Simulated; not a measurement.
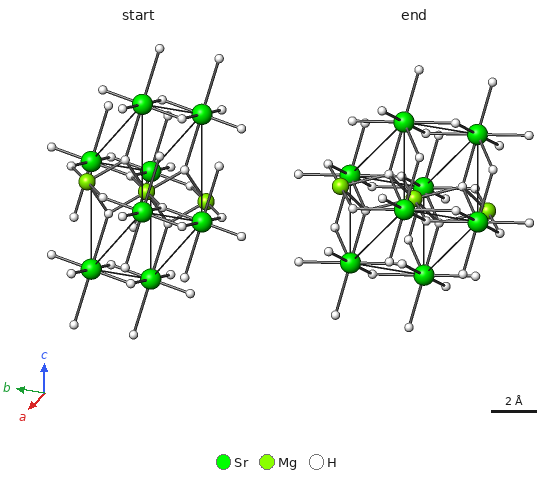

The structure of crystalline SrMgH$_{4}$ (built on the CuTeO4-65 type type) before (left) and after (right) a relaxation, at one scale.

The picture is a ball-and-stick view of the cell of the calculation, seen from a free direction.

Method: DFT, PBEsol, plane waves, PAW. (plane-wave cutoff 420 eV; k-point mesh 4 × 8 × 4; occupations fermi dirac; smearing width 0.03 eV; no spin polarisation; cell and atoms relaxed; force threshold 0.01 eV/Å; at most 120 steps)

Question: Describe what moved and what it gained.

Answer: The largest moves relative to the cell, 0.59 Å, are those of H atoms. Mg and Sr stay in place. Cell: a 5.060 → 5.261 Å (+4.0 %), b 2.992 → 3.695 Å (+23.5 %), c 5.060 → 4.128 Å (−18.4 %), β 103.9° → 99.9°. Volume +6.3 %. Near-neighbour distances that change, for instance: H–Sr 3.371 → 2.575 Å, Sr–Sr 2.992 → 3.695 Å, H–Sr 1.913 → 2.339 Å, H–Mg 1.978 → 2.223 Å. New bonds form: H–Sr (3.37 → 2.58 Å). Among the angles between lasting bonds that change: H–Sr–H 90.2° → 106.8°, H–Sr–H 89.8° → 73.2°, Sr–H–Mg 128.6° → 116.9°. The space group stays P2/m (No. 10). The energy falls by 387 meV per atom in 15 accepted moves (17 points after the start). The largest force component goes from 2.5 to 0.0031 eV/Å. The pressure goes from 15.95 to 0.00 GPa. The SCF was repeated twice at an unchanged geometry on a basis and grid sized afresh for the cell, which shifted the energy by 4.0 meV per atom at most.

Cost: the PBEsol relaxation behind this (6 atoms in its input) needed 30 s on 2 threads of Arm Neoverse V1, with a peak memory of 0.37 GiB. Command: `dft run input.yaml --threads 2 --pin off --max-ram 2211MiB --backend cpu --events-out ev --progress --plain --runs-dir out`. The host was shared, and the program was a development build.
